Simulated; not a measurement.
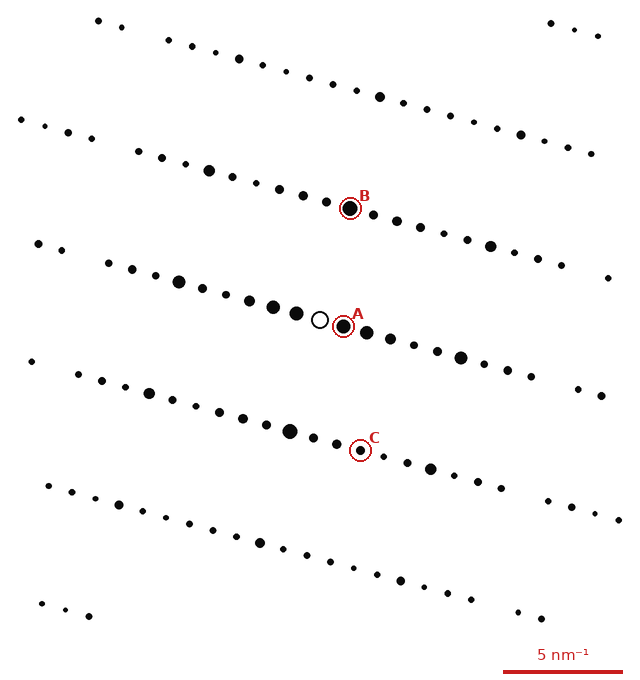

Kinematic zone-axis pattern, calculated for 200 keV electrons with B = 0.3 Å². The zone axis points towards the electron source and the pattern is seen from the source side.

The sample is Th₂S₃, space group R-3m (No. 166), a = 4.11 Å, c = 29.25 Å (hexagonal axes). Structure: the geometry relaxed at fixed volume with DFT PBE, scalar-relativistic, plane waves, PAW; the starting structure was generated, so it need not be a known form of this composition.

Spot A is indexed 0 0 -3 and spot B -1 2 0.

Q: Index the other marked spot.

A: C = 3A − B = 1 -2 -9 (d = 1.736 Å).

Q: Which zone axis is this?

A: The cross product of A and B is parallel to [210]; every spot obeys hu + kv + lw = 0.

Q: What are the spacings of A and B and the angle between them?

A: d(A) = 9.750 Å, d(B) = 2.053 Å, and the angle is 90.0°.

The PBE fixed-volume relaxation behind this (5 atoms in its input) took 71 s on 4 threads (processor not recorded). The program was a development build.
